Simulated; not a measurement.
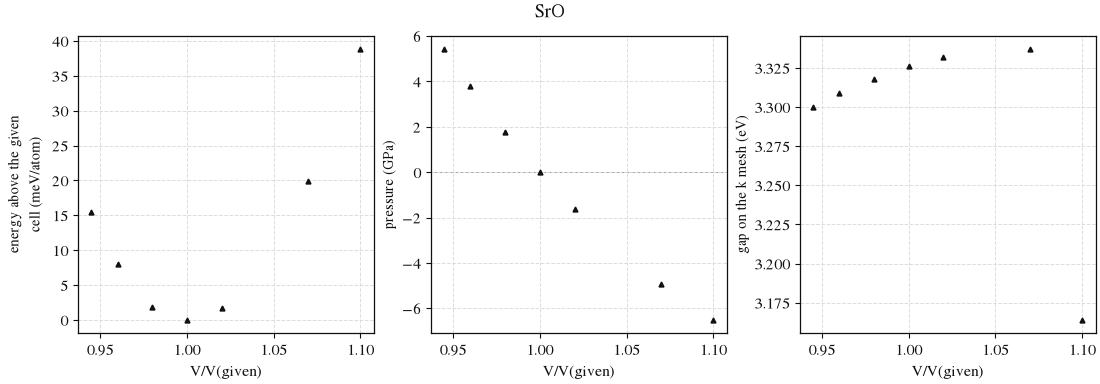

The plot gives the computed energy above the given cell, pressure and gap on the k mesh against V/V(given) for SrO, space group Fm-3m (No. 225) (cell built by us, not taken from a database).

Cell as given: a = 3.673 Å, b = 3.673 Å, c = 3.673 Å, α = 60.00°, β = 60.00°, γ = 60.00°; 2 atoms.

Calculation: plane-wave density functional theory, PAW datasets, Gaussian smearing 0.05 eV: equation of state, the given cell scaled in volume with shape and atoms relaxed at each volume (as far as symmetry leaves them free); third-order Birch-Murnaghan fit. Level: PBE, no spin polarisation.

- PAW set: soft_2
- wave cutoff: 420 eV
- k mesh: 12×12×12

V(given) is 17.53 Å³/atom.

The point at V/V(given) 1.040 is left out of the plot. What does the calculation give there?

```json
{"V/V(given)": "1.040", "energy above the given cell (meV/atom)": "6.88", "pressure (GPa)": "-3.0", "gap on the k mesh (eV)": "3.336"}
```

Time and hardware: 8 of the runs behind this (PBE single point; inputs of 2 atoms) took 0.96 to 8 s of wall time each (median 1.1 s), on 2 threads of Arm Neoverse V1. The hosts were shared, and the program was a development build.
